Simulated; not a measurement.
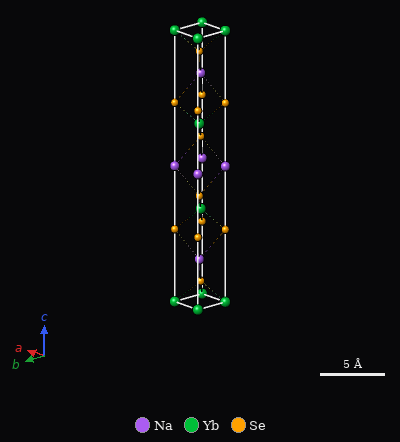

*The input geometry (ball-and-stick view of the cell 3 times as large as that of the calculation, set on its symmetry axes, seen at an oblique angle). An atom can appear more than once, as a periodic image.*

Near neighbours in the periodic cell (some may lie outside the picture): Na has 6 Se at 3.17 Å; Yb has 6 Se at 2.72 Å; Se has 3 Na at 3.17 Å and 3 Yb at 2.72 Å.

**Run report: NaYbSe₂, geometry relaxation (part 1 of 3)**

The run: geometry relaxation of NaYbSe₂ (R-3m, 4 atoms in the cell). Method and program: DFT PBE, scalar-relativistic, plane waves, PAW, spin-polarised.

**Output**
```
Warning: where an SCF of this run starts from atoms to list the orders of its open shells, Yb (site 1, from 0) starts with 0.44 μB on its 4f shell and 0.44 μB on its 5d shell, in the place of the 1.00 μB that the deck gives it: its open shells can hold no more by Hund's first rule. To start from spheres of the given moment, type scf.initial_density.shell_occupations: []
basis.fft_grid_basis auto: the FFT boxes are laid along the combinations [[1, 0, -1], [0, 1, -1], [0, 0, 1]] of the cell's own vectors, 3.988, 3.988 and 7.596 Å long. The dense box has 27×27×54 points. Along the cell's own vectors, as sized, it would have 54×54×54, 4.00 times as many. Of the 12 symmetry operations that the crystal satisfies within crystal.symmetry.tolerance (time reversal apart; of a slab, those that keep its plane) the dense box along the cell's own vectors carries 12, and the one as laid loses 8 of those. basis.fft_grid_basis: typed keeps the cell's own vectors: state it where this run's energies or levels are differenced outside the engine with another run's, or held beside a run that keeps those vectors.
Yb: projections on atomic orbitals take those of the free atom [Kr 4d10] 4f14 5s2 5p6 5d0 6s2, of charge +0.00 (hamiltonian.pseudopotentials.projection_atoms); the dataset's partial waves leave at most 1.5e-4 of an orbital's norm unspanned inside its sphere
Engine: dft, aarch64-unknown-linux-gnu
Pseudopotentials: kind: paw
Pseudopotential: Na, paw, valence charge 9, recommended cutoff 420 eV (normal), Na.paw
Pseudopotential: Yb, paw, valence charge 24, recommended cutoff 420 eV (normal), Yb.paw
Pseudopotential: Se, paw, valence charge 16, recommended cutoff 420 eV (normal), Se.paw
Functional definition: PBE
  parameter kappa = 0.804
  parameter beta = 0.06672455060314922
  exchange = pbe_x(kappa = kappa, mu = beta*pi^2/3)
  correlation = pbe_c(beta = beta)
Crystal: 4 atoms, lattice volume = 99.673 Å³
Basis set: ecut = 420 eV, 1987 PW (Γ), FFT grids on a1−a3, a2−a3, a3, exchange–correlation on 54×54×108 points (8 copies of the dense FFT grid, shifted against one another)
Bands: 40, of which v1, the nominal top of the filled ones, is band 33 counted from 1 (32 counted from 0)
Symmetry: 12 space group operations
Space group: R-3m (ITA 166), of the structure as read, at distance tolerance 4.6e-5 Å
Magnetic group: BNS 166.97 (UNI 1327), of the structure as read, at distance tolerance 4.6e-5 Å
k-points: 116 of 1000
Non-local potential: Na, projectors of the file, l = 0: 3, l = 1: 2, l = 2: 1
Non-local potential: Yb, projectors of the file, l = 0: 3, l = 1: 2, l = 2: 2, l = 3: 3
Non-local potential: Se, projectors of the file, l = 0: 2, l = 1: 2, l = 2: 3, l = 3: 1
PAW form: soft (Blöchl's): semilocal exchange-correlation on the pseudo side does not see the compensation charge
PAW one-centre angular grid: Na, 110 points (default); XC on 64 Gauss nodes
PAW one-centre angular grid: Yb, 590 points (default); XC on 64 Gauss nodes
PAW one-centre angular grid: Se, 590 points (default); XC on 64 Gauss nodes
Initial density: superposition of atomic densities (chi_scale 0.1, normalization cell, long waves kept (reshape's long-wave potential 0.20 eV rms))
Starting moments: Σ|m| = 1 μB on 1 of 4 sites
Initial wavefunctions: pseudopotential atomic-orbital guess
Functional: x = pbe(κ = 0.804, μ = 0.2195149727645171), c = pbe(β = 0.06672455060314922)
SCF iter   1: F=—  HF=-26225.820385 eV  |F-HF|=—  |Δ(HF+E_count)|=         —  Δρ=3.36e-2 (↑2.35e-2 ↓3.36e-2)  dr2=2.16e0  dr2_m=2.42e-1  M=0.196 μB ∫|m|=0.197 μB  β_m=0.30  ethr=3.10e-3  ⟨swp⟩=6.2  Hψ=34284  notcnv=0  defer=23
Mixer restart at iter 1: flushing history
preconditioner: auto → Kerker (q_TF=auto, 2.541 Å⁻¹)  [metal: Δε(μ)=0.004 eV  Ē_g=7.477 eV  σ=0.050 eV  W_gap=0.04  n_scr=28 (ndim 8)  ℏωp=20.0 eV  f_vac=0.073  D(μ)=3.77/eV (n_scr^D=30)]
spin=Collinear: Kerker preconditioning applied to the charge; magnetization (m = ρ↑ − ρ↓) channel mixes plain (no charge-response kernel on spin).
SCF iter   2: F=—  HF=-26225.413331 eV  |F-HF|=—  |Δ(HF+E_count)|=   4.07e-1  Δρ=2.14e-2 (↑1.73e-2 ↓2.14e-2)  dr2=1.08e0  dr2_m=1.14e-1  M=0.196 μB ∫|m|=0.197 μB  β_m=0.57  ethr=3.10e-3  ⟨swp⟩=2.3  Hψ=12551  notcnv=0  defer=447
SCF iter   3: F=—  HF=-26225.274531 eV  |F-HF|=—  |Δ(HF+E_count)|=   1.39e-1  Δρ=1.25e-2 (↑6.62e-3 ↓1.25e-2)  dr2=3.92e-1  dr2_m=1.37e-2  M=0.135 μB ∫|m|=0.136 μB  β_m=0.45  ethr=1.66e-3  ⟨swp⟩=2.9  Hψ=18647  notcnv=0  defer=447
SCF iter   4: F=—  HF=-26224.991375 eV  |F-HF|=—  |Δ(HF+E_count)|=   2.83e-1  Δρ=4.58e-3 (↑4.14e-3 ↓4.58e-3)  dr2=1.26e-1  dr2_m=2.43e-4  M=0.178 μB ∫|m|=0.180 μB  β_m=0.72  ethr=6.03e-4  ⟨swp⟩=3.3  Hψ=21421  notcnv=0  defer=450
SCF iter   5: F=—  HF=-26225.014201 eV  |F-HF|=—  |Δ(HF+E_count)|=   2.28e-2  Δρ=7.52e-3 (↑2.39e-3 ↓7.52e-3)  dr2=8.64e-2  dr2_m=1.82e-2  M=0.300 μB ∫|m|=0.303 μB  β_m=0.86  ethr=1.94e-4  ⟨swp⟩=2.1  Hψ=12448  notcnv=0  defer=442
SCF iter   6: F=—  HF=-26225.024982 eV  |F-HF|=—  |Δ(HF+E_count)|=   1.08e-2  Δρ=2.59e-3 (↑1.34e-3 ↓2.59e-3)  dr2=2.58e-2  dr2_m=1.75e-3  M=0.384 μB ∫|m|=0.391 μB  β_m=0.93  ethr=1.33e-4  ⟨swp⟩=2.9  Hψ=18506  notcnv=0  defer=442
SCF iter   7: F=—  HF=-26225.020755 eV  |F-HF|=—  |Δ(HF+E_count)|=   4.23e-3  Δρ=7.82e-4 (↑7.82e-4 ↓5.49e-4)  dr2=1.98e-3  dr2_m=2.14e-4  M=0.454 μB ∫|m|=0.466 μB  β_m=0.83  ethr=3.96e-5  ⟨swp⟩=2.9  Hψ=20414  notcnv=0  defer=435
SCF iter   8: F=—  HF=-26225.019260 eV  |F-HF|=—  |Δ(HF+E_count)|=   1.50e-3  Δρ=4.37e-4 (↑4.37e-4 ↓2.97e-4)  dr2=6.13e-4  dr2_m=7.78e-5  M=0.457 μB ∫|m|=0.471 μB  β_m=0.89  ethr=3.05e-6  ⟨swp⟩=2.0  Hψ=16387  notcnv=0  defer=435
SCF iter   9: F=—  HF=-26225.019318 eV  |F-HF|=—  |Δ(HF+E_count)|=   5.82e-5  Δρ=3.48e-4 (↑1.28e-4 ↓3.48e-4)  dr2=1.83e-4  dr2_m=3.53e-5  M=0.456 μB ∫|m|=0.471 μB  β_m=0.94  ethr=9.44e-7  ⟨swp⟩=2.4  Hψ=16501  notcnv=0  defer=435
SCF iter  10: F=—  HF=-26225.019358 eV  |F-HF|=—  |Δ(HF+E_count)|=   4.07e-5  Δρ=2.42e-4 (↑1.18e-4 ↓2.42e-4)  dr2=4.62e-5  dr2_m=2.70e-5  M=0.453 μB ∫|m|=0.468 μB  β_m=0.97  ethr=2.82e-7  ⟨swp⟩=2.0  Hψ=16628  notcnv=0  defer=435
SCF iter  11: F=—  HF=-26225.019374 eV  |F-HF|=—  |Δ(HF+E_count)|=   1.58e-5  Δρ=5.72e-5 (↑5.72e-5 ↓4.97e-5)  dr2=7.64e-6  dr2_m=1.91e-6  M=0.449 μB ∫|m|=0.463 μB  β_m=0.96  ethr=7.10e-8  ⟨swp⟩=2.5  Hψ=16935  notcnv=0  defer=435
SCF iter  12: F=—  HF=-26225.019374 eV  |F-HF|=—  |Δ(HF+E_count)|=   1.50e-7  Δρ=4.89e-5 (↑2.44e-5 ↓4.89e-5)  dr2=3.60e-6  dr2_m=2.43e-7  M=0.447 μB ∫|m|=0.461 μB  β_m=0.79  ethr=1.18e-8  ⟨swp⟩=2.5  Hψ=17249  notcnv=0  defer=435
SCF iter  13: F=—  HF=-26225.019372 eV  |F-HF|=—  |Δ(HF+E_count)|=   1.55e-6  Δρ=8.15e-6 (↑7.08e-6 ↓8.15e-6)  dr2=5.46e-7  dr2_m=5.26e-9  M=0.446 μB ∫|m|=0.460 μB  β_m=0.86  ethr=5.54e-9  ⟨swp⟩=3.0  Hψ=18154  notcnv=0  defer=435
SCF iter  14: F=—  HF=-26225.019373 eV  |F-HF|=—  |Δ(HF+E_count)|=   2.72e-8  Δρ=4.18e-6 (↑3.27e-6 ↓4.18e-6)  dr2=1.03e-7  dr2_m=2.13e-9  M=0.446 μB ∫|m|=0.460 μB  β_m=0.85  ethr=8.40e-10  ⟨swp⟩=2.0  Hψ=16622  notcnv=0  defer=435
SCF iter  15: F=—  HF=-26225.019373 eV  |F-HF|=—  |Δ(HF+E_count)|=   1.98e-8  Δρ=1.10e-5 (↑1.81e-6 ↓1.10e-5)  dr2=1.93e-7  dr2_m=2.50e-8  M=0.446 μB ∫|m|=0.460 μB  β_m=0.92  ethr=1.58e-10  ⟨swp⟩=2.0  Hψ=15674  notcnv=0  defer=435
iter 16 did not close the SCF: its close was put off for a magnetic moment that had not settled (scf_convergence_deferred on its scf_iter line)
SCF iter  16: F=-26225.019373 eV  HF=-26225.019373 eV  |F-HF|=1.05e-8  |Δ(HF+E_count)|=  4.77e-10  Δρ=2.33e-6 (↑4.82e-7 ↓2.33e-6)  dr2=9.17e-9  dr2_m=1.36e-9  M=0.446 μB ∫|m|=0.460 μB  β_m=0.95  ethr=1.54e-10  ⟨swp⟩=9.9  Hψ=44771  notcnv=0
SCF iter  17: F=—  HF=-26225.019373 eV  |F-HF|=—  |Δ(HF+E_count)|=  3.24e-10  Δρ=5.89e-7 (↑4.91e-7 ↓5.89e-7)  dr2=3.17e-10  dr2_m=2.37e-10  M=0.446 μB ∫|m|=0.460 μB  β_m=0.83  ethr=1.41e-11  ⟨swp⟩=2.0  Hψ=11969  notcnv=0
SCF iter  18: F=-26225.019373 eV  HF=-26225.019373 eV  |F-HF|=8.00e-11  |Δ(HF+E_count)|=  1.24e-10  Δρ=2.09e-7 (↑1.14e-7 ↓2.09e-7)  dr2=9.81e-11  dr2_m=3.49e-12  M=0.446 μB ∫|m|=0.460 μB  ethr=1.00e-12  ⟨swp⟩=1.9  Hψ=26933  notcnv=0
SCF 1 converged in 18 iterations: F = -26225.019373 eV  dr2 = 9.81e-11
  greatest PAW one-centre occupation: 1.000 electrons in one spin orbital (limit 2), on the Se atom at site 3 (counted from 0), in its partial waves of l = 2
relax step   1: F+E_penalty+E_count = -26225.01937253 eV  Δ(F+E_penalty+E_count) = +0.000e0 eV  max|allowed force component| = 1.586e0 eV/Å  Δτ_max = 0.0000 Å  P = +5.480 GPa  Ω = 99.673 Å³  (18 SCF iters, dr2 threshold 1.00e-7 eV, accepted)
Crystal: 4 atoms, lattice volume = 105.690 Å³
Basis set: ecut = 420 eV, 2041 PW (Γ), FFT grids on a1−a3, a2−a3, a3, exchange–correlation on 54×54×108 points (8 copies of the dense FFT grid, shifted against one another)
Initial density: handed on by an earlier stage of this run
Starting moments: Σ|m| = 1 μB on 1 of 4 sites; this step starts from the density that it was given
Initial wavefunctions: those handed on with the density
iter 1 solved again at ethr=1.52e-4 eV; its pass at ethr=3.10e-3 eV (dr2=9.89e-2 eV) is discarded
SCF iter   1: F=—  HF=-26225.412361 eV  |F-HF|=—  |Δ(HF+E_count)|=         —  Δρ=7.30e-3 (↑7.30e-3 ↓5.85e-3)  dr2=9.96e-2  dr2_m=1.06e-2  M=0.504 μB ∫|m|=0.517 μB  β_m=0.30  ethr=1.52e-4  ⟨swp⟩=2.1  Hψ=58339  notcnv=0
preconditioner: auto → Kerker (q_TF=auto, 2.516 Å⁻¹)  [metal: Δε(μ)=0.003 eV  Ē_g=13.668 eV  σ=0.050 eV  W_gap=0.03  n_scr=28 (ndim 8)  ℏωp=23.1 eV  f_vac=0.116  D(μ)=6.06/eV (n_scr^D=60)]
spin=Collinear: Kerker preconditioning applied to the charge; magnetization (m = ρ↑ − ρ↓) channel mixes plain (no charge-response kernel on spin).
SCF iter   2: F=—  HF=-26225.395489 eV  |F-HF|=—  |Δ(HF+E_count)|=   1.69e-2  Δρ=5.19e-3 (↑5.19e-3 ↓4.65e-3)  dr2=6.72e-2  dr2_m=6.50e-3  M=0.512 μB ∫|m|=0.524 μB  β_m=0.65  ethr=1.52e-4  ⟨swp⟩=2.3  Hψ=12711  notcnv=0
SCF iter   3: F=—  HF=-26225.389651 eV  |F-HF|=—  |Δ(HF+E_count)|=   5.84e-3  Δρ=3.27e-3 (↑1.89e-3 ↓3.27e-3)  dr2=2.46e-2  dr2_m=5.88e-4  M=0.497 μB ∫|m|=0.508 μB  β_m=0.49  ethr=1.03e-4  ⟨swp⟩=3.9  Hψ=19753  notcnv=0  defer=3
SCF iter   4: F=—  HF=-26225.379603 eV  |F-HF|=—  |Δ(HF+E_count)|=   1.00e-2  Δρ=1.00e-3 (↑1.00e-3 ↓8.61e-4)  dr2=9.64e-3  dr2_m=2.68e-4  M=0.507 μB ∫|m|=0.518 μB  β_m=0.75  ethr=3.79e-5  ⟨swp⟩=3.0  Hψ=22563  notcnv=0  defer=473
SCF iter   5: F=—  HF=-26225.380889 eV  |F-HF|=—  |Δ(HF+E_count)|=   1.29e-3  Δρ=1.41e-3 (↑1.05e-3 ↓1.41e-3)  dr2=4.55e-3  dr2_m=7.56e-5  M=0.486 μB ∫|m|=0.496 μB  β_m=0.68  ethr=1.48e-5  ⟨swp⟩=2.1  Hψ=14104  notcnv=0  defer=430
SCF iter   6: F=—  HF=-26225.381340 eV  |F-HF|=—  |Δ(HF+E_count)|=   4.51e-4  Δρ=1.28e-3 (↑7.62e-4 ↓1.28e-3)  dr2=2.99e-3  dr2_m=1.20e-4  M=0.475 μB ∫|m|=0.484 μB  β_m=0.59  ethr=7.00e-6  ⟨swp⟩=2.0  Hψ=13772  notcnv=0  defer=472
SCF iter   7: F=—  HF=-26225.381362 eV  |F-HF|=—  |Δ(HF+E_count)|=   2.21e-5  Δρ=3.36e-4 (↑2.10e-4 ↓3.36e-4)  dr2=1.99e-4  dr2_m=2.71e-5  M=0.462 μB ∫|m|=0.471 μB  β_m=0.73  ethr=4.60e-6  ⟨swp⟩=2.2  Hψ=16857  notcnv=0  defer=477
SCF iter   8: F=—  HF=-26225.381359 eV  |F-HF|=—  |Δ(HF+E_count)|=   3.03e-6  Δρ=1.95e-4 (↑1.95e-4 ↓1.78e-4)  dr2=7.68e-5  dr2_m=3.92e-6  M=0.457 μB ∫|m|=0.465 μB  β_m=0.86  ethr=3.05e-7  ⟨swp⟩=3.0  Hψ=22900  notcnv=0  defer=477
SCF iter   9: F=—  HF=-26225.381417 eV  |F-HF|=—  |Δ(HF+E_count)|=   5.76e-5  Δρ=1.49e-4 (↑4.59e-5 ↓1.49e-4)  dr2=3.63e-5  dr2_m=3.84e-6  M=0.458 μB ∫|m|=0.466 μB  β_m=0.93  ethr=1.18e-7  ⟨swp⟩=2.1  Hψ=16256  notcnv=0  defer=477
SCF iter  10: F=—  HF=-26225.381433 eV  |F-HF|=—  |Δ(HF+E_count)|=   1.68e-5  Δρ=7.77e-5 (↑2.17e-5 ↓7.77e-5)  dr2=7.05e-6  dr2_m=1.52e-6  M=0.457 μB ∫|m|=0.465 μB  β_m=0.97  ethr=5.59e-8  ⟨swp⟩=2.1  Hψ=16730  notcnv=0  defer=477
SCF iter  11: F=—  HF=-26225.381444 eV  |F-HF|=—  |Δ(HF+E_count)|=   1.02e-5  Δρ=1.96e-5 (↑1.20e-5 ↓1.96e-5)  dr2=8.73e-7  dr2_m=7.78e-8  M=0.457 μB ∫|m|=0.465 μB  β_m=0.97  ethr=1.08e-8  ⟨swp⟩=3.0  Hψ=23660  notcnv=0  defer=477
SCF iter  12: F=—  HF=-26225.381444 eV  |F-HF|=—  |Δ(HF+E_count)|=   1.59e-7  Δρ=6.56e-6 (↑6.56e-6 ↓5.17e-6)  dr2=1.92e-7  dr2_m=7.73e-9  M=0.457 μB ∫|m|=0.465 μB  β_m=0.95  ethr=1.34e-9  ⟨swp⟩=3.0  Hψ=18882  notcnv=0  defer=477
SCF iter  13: F=—  HF=-26225.381444 eV  |F-HF|=—  |Δ(HF+E_count)|=   2.64e-8  Δρ=9.73e-6 (↑2.27e-6 ↓9.73e-6)  dr2=1.45e-7  dr2_m=2.39e-8  M=0.457 μB ∫|m|=0.465 μB  β_m=0.98  ethr=2.95e-10  ⟨swp⟩=3.0  Hψ=19965  notcnv=0  defer=477
SCF iter  14: F=—  HF=-26225.381444 eV  |F-HF|=—  |Δ(HF+E_count)|=   1.20e-7  Δρ=1.71e-5 (↑2.12e-6 ↓1.71e-5)  dr2=4.05e-7  dr2_m=7.21e-8  M=0.457 μB ∫|m|=0.465 μB  β_m=0.99  ethr=2.24e-10  ⟨swp⟩=3.0  Hψ=18539  notcnv=0  defer=477
SCF iter  15: F=—  HF=-26225.381444 eV  |F-HF|=—  |Δ(HF+E_count)|=   1.12e-8  Δρ=3.47e-6 (↑1.71e-6 ↓3.47e-6)  dr2=2.45e-8  dr2_m=1.20e-9  M=0.457 μB ∫|m|=0.465 μB  β_m=0.81  ethr=2.24e-10  ⟨swp⟩=2.0  Hψ=15830  notcnv=0  defer=477
SCF iter  16: F=-26225.381444 eV  HF=-26225.381444 eV  |F-HF|=1.45e-9  |Δ(HF+E_count)|=   7.74e-9  Δρ=1.80e-6 (↑4.33e-7 ↓1.80e-6)  dr2=3.00e-9  dr2_m=8.71e-10  M=0.457 μB ∫|m|=0.465 μB  ethr=3.76e-11  ⟨swp⟩=8.9  Hψ=47305  notcnv=0
SCF 2 converged in 16 iterations: F = -26225.381444 eV  dr2 = 3.00e-9
[... from here on the iterations of each SCF are left out, up to the last one ...]
relax step   2: F+E_penalty+E_count = -26225.38144388 eV  Δ(F+E_penalty+E_count) = -3.621e-1 eV  max|allowed force component| = 5.783e-2 eV/Å  Δτ_max = 0.1944 Å  P = -0.876 GPa  Ω = 105.690 Å³  energy of the carried Pulay correction = -3.402e-4 eV  (16 SCF iters, dr2 threshold 4.00e-7 eV, accepted)
Crystal: 4 atoms, lattice volume = 104.474 Å³
Basis set: ecut = 420 eV, 2021 PW (Γ), FFT grids on a1−a3, a2−a3, a3, exchange–correlation on 54×54×108 points (8 copies of the dense FFT grid, shifted against one another)
preconditioner: auto → Kerker (q_TF=auto, 2.521 Å⁻¹)  [metal: Δε(μ)=0.000 eV  Ē_g=13.661 eV  σ=0.050 eV  W_gap=0.00  n_scr=28 (ndim 8)  ℏωp=23.3 eV  f_vac=0.102  D(μ)=6.13/eV (n_scr^D=60)]
spin=Collinear: Kerker preconditioning applied to the charge; magnetization (m = ρ↑ − ρ↓) channel mixes plain (no charge-response kernel on spin).
SCF 3 converged in 14 iterations: F = -26225.404684 eV  dr2 = 7.46e-9
relax step   3: F+E_penalty+E_count = -26225.40468418 eV  Δ(F+E_penalty+E_count) = -2.324e-2 eV  max|allowed force component| = 3.934e-2 eV/Å  Δτ_max = 0.0069 Å  P = -0.359 GPa  Ω = 104.474 Å³  energy of the carried Pulay correction = -2.730e-4 eV  (14 SCF iters, dr2 threshold 4.00e-7 eV, accepted)
Crystal: 4 atoms, lattice volume = 103.005 Å³
Basis set: ecut = 420 eV, 1985 PW (Γ), FFT grids on a1−a3, a2−a3, a3, exchange–correlation on 54×54×108 points (8 copies of the dense FFT grid, shifted against one another)
preconditioner: auto → Kerker (q_TF=auto, 2.527 Å⁻¹)  [metal: Δε(μ)=0.005 eV  Ē_g=13.693 eV  σ=0.050 eV  W_gap=0.06  n_scr=28 (ndim 8)  ℏωp=23.4 eV  f_vac=0.094  D(μ)=5.99/eV (n_scr^D=60)]
spin=Collinear: Kerker preconditioning applied to the charge; magnetization (m = ρ↑ − ρ↓) channel mixes plain (no charge-response kernel on spin).
SCF 4 converged in 12 iterations: F = -26225.411269 eV  dr2 = 6.58e-10
relax step   4: F+E_penalty+E_count = -26225.41126913 eV  Δ(F+E_penalty+E_count) = -6.585e-3 eV  max|allowed force component| = 3.225e-2 eV/Å  Δτ_max = 0.0129 Å  P = +0.039 GPa  Ω = 103.005 Å³  energy of the carried Pulay correction = -1.909e-4 eV  (12 SCF iters, dr2 threshold 4.00e-7 eV, accepted)
Crystal: 4 atoms, lattice volume = 102.981 Å³
preconditioner: auto → Kerker (q_TF=auto, 2.527 Å⁻¹)  [metal: Δε(μ)=0.003 eV  Ē_g=13.689 eV  σ=0.050 eV  W_gap=0.03  n_scr=28 (ndim 8)  ℏωp=23.4 eV  f_vac=0.094  D(μ)=6.03/eV (n_scr^D=60)]
spin=Collinear: Kerker preconditioning applied to the charge; magnetization (m = ρ↑ − ρ↓) channel mixes plain (no charge-response kernel on spin).
SCF 5 converged in 11 iterations: F = -26225.411452 eV  dr2 = 2.09e-10
relax step   5: F+E_penalty+E_count = -26225.41145234 eV  Δ(F+E_penalty+E_count) = -1.832e-4 eV  max|allowed force component| = 3.253e-3 eV/Å  Δτ_max = 0.0064 Å  P = -0.030 GPa  Ω = 102.981 Å³  energy of the carried Pulay correction = -1.895e-4 eV  (11 SCF iters, dr2 threshold 6.50e-8 eV, accepted)
Basis set: ecut = 420 eV, 1985 PW (Γ), FFT grids on a1−a3, a2−a3, a3, exchange–correlation on 60×60×100 points (8 copies of the dense FFT grid, shifted against one another)
Initial wavefunctions: pseudopotential atomic-orbital guess (no wavefunctions were taken with the density)
iter 1 solved again at ethr=4.92e-8 eV; its pass at ethr=3.10e-3 eV (dr2=3.20e-5 eV) is discarded
```

Time and hardware: the PBE cell relaxation behind this (4 atoms in its input) took 4.2 min of wall time on 2 threads of Arm Neoverse V2, with a peak memory of 0.9 GiB. The command was `dft run input.yaml --threads 2 --pin off --max-ram 2662MiB --backend cpu --events-out ev --progress --plain --runs-dir out`. The host was shared, so the time is rough. The program was a development build.
